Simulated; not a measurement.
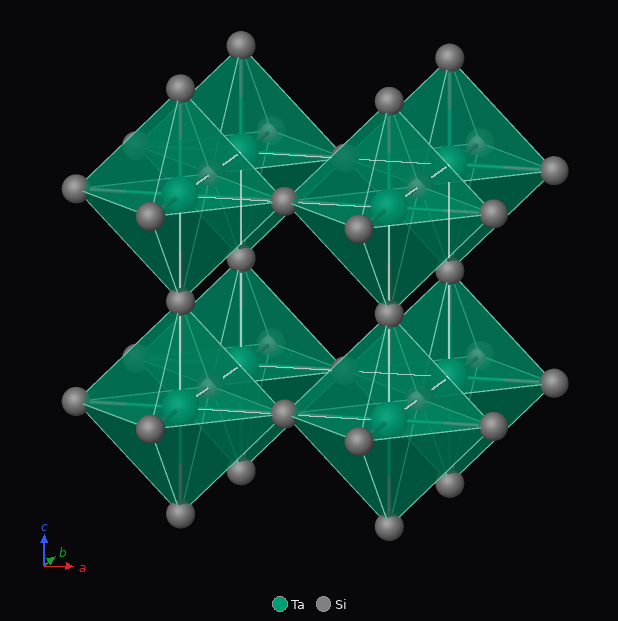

The image is a polyhedral drawing of a crystal, viewed slightly off an axis. Atoms at the boundary of the conventional unit cell (the box) are drawn once for each face, edge or corner they touch. Some neighbours outside the box are added. Cell: a = 4.91 Å, b = 4.91 Å, c = 4.91 Å, α = 90.00°, β = 90.00°, γ = 90.00°.

The starting point was a random cell made by a generator, so it need not be a real form of the compound. Earlier steps of the study may have refined or changed the cell and positions. It was the input of a calculation with the program.

Question: Notes on the structure:

Answer: Chemical formula TaSi3. The atoms follow space group Pm-3m (No. 221); the Bravais lattice is primitive cubic. This arrangement goes by the name ReO₃ type. The cell comprises 1 formula unit: 1 Ta, 3 Si. The polyhedra are TaSi6 octahedra; they share corners. Each Ta atom is coordinated by six Si in an octahedral arrangement at about 2.5 Å. Si is coordinated by two Ta in a linear arrangement at about 2.5 Å.

All computed values are from DFT PBE, scalar-relativistic, plane waves, PAW. Settings: cutoff 420 eV, a 10×10×10 k-point grid, Gaussian smearing of 0.1 eV, no spin polarisation.

Question: What does the calculation say: metal or gapped?

Answer: No gap: in this calculation bands cross the Fermi level.

Question: Estimate the Bader charges.

Answer: Ta +0.50 e; Si -0.17 e.

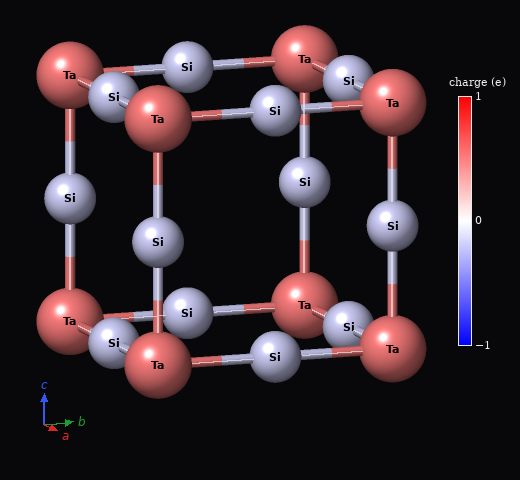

The atoms coloured by those charges. The run's cell of 4 atoms is drawn.

Question: Are forces and stress small enough to call this relaxed?

Answer: Yes. All forces vanish to within 0.01 eV/Å. The pressure is 0.0 GPa, close to zero.

Timing: the PBE single point behind this (4 atoms in its input) took 49 s (wall time) on one thread of Intel Xeon 6975P-C (Granite Rapids), with a peak memory of 0.48 GiB. Command: `dft run input.yaml --threads 1 --pin off --max-ram 2560MiB --backend cpu --events-out ev --progress --plain --runs-dir out`. The host was shared, and the program was a development build.
